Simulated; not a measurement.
System: LiTaO$_{2}$.

Input file:

```
crystal:
  lattice:
    - [1.436087414, 0.8291254551, 5.4242758452]
    - [-1.436087414, 0.8291254551, 5.4242758452]
    - [0.0, -3.3165018202, 10.8485516904]
  atoms:
    - { symbol: Li, position: [0.0, 0.0, 1.0] }
    - { symbol: Ta, position: [0.5, 0.5, 0.25], spin: 1.0 }
    - { symbol: O, position: [0.2533569381, 0.2533569381, 0.126678469] }
    - { symbol: O, position: [0.7466430619, 0.7466430619, 0.373321531] }
    - { symbol: Li, position: [0.0, 0.0, 0.5] }
    - { symbol: Ta, position: [0.5, 0.5, 0.75], spin: -1.0 }
    - { symbol: O, position: [0.2533569381, 0.2533569381, 0.626678469] }
    - { symbol: O, position: [0.7466430619, 0.7466430619, 0.873321531] }
basis:
  ecutwfc: 420
kpoints:
  mp_grid: { grid: [18, 18, 9] }
hamiltonian:
  xc: pbe
scf:
  occupations: { method: gaussian, width: 0.1 }
  lower_state_search: "off"
output:
  forces: true
  stress: true
  eigenvalues: true
  populations: true
  write_density: true
  write_potential: true
  elf: true
  volumetric_format: npy
magnetization:
  spin_polarized: true
```

Launched as:

```sh
dft run input.yaml --threads 1 --pin off --max-ram 2560MiB --backend cpu --events-out ev --progress --plain --runs-dir out
```

Space group R-3m (the run itself found C2/m); started from the layered alpha-NaFeO2 prototype, which need not be the ambient phase; the program warned that a starting moment wasn't kept; spin-polarised, but the moments vanished.

Theory: DFT PBE, scalar-relativistic, plane waves, PAW.

Q: What can the converged valence pseudo-density and electron localisation function tell about the bonding?

A: Li–O (2.11 Å): the density is about 0.25 e/Å³ at the midpoint; the ELF peaks at about 0.85 in the valence shell of O, 0.6 Å from its nucleus, and is about 0.45 at the midpoint.
Ta–O (2.18 Å): the density is about 0.54 e/Å³ at the midpoint; the ELF peaks at about 0.80 in the valence shell of O, 0.6 Å from its nucleus, and is about 0.15 at the midpoint; no shared electron pair shows on this line.

Q: Does the calculation make it a metal, or give it a gap?

A: It has no gap at the Fermi level in this calculation; for some compounds with open d or f shells that is a failure of the functional, or of the magnetic order tried, and not a property.

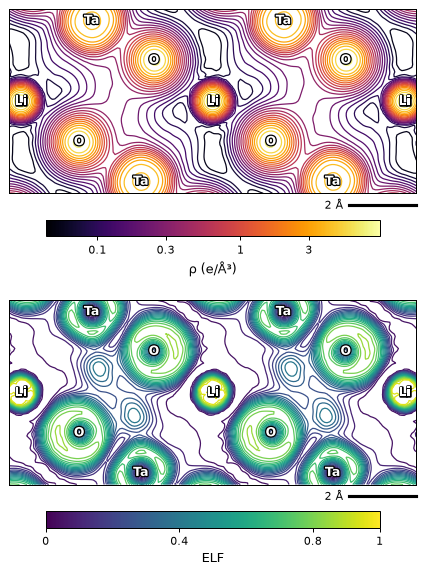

Computed valence pseudo-density and electron localisation function on the (11̄0) plane of the calculation cell, in this order. 

Core electrons are frozen (PAW), and the valence fields are smoothed inside the atomic spheres.

Time and hardware: a run of the PBE single point behind this (8 atoms in its input) took 4.2 min (wall time) on one thread of Intel Xeon at 2.7 GHz, with a peak memory of 2.1 GiB. The host was shared, so the time is rough. The program was a development build.
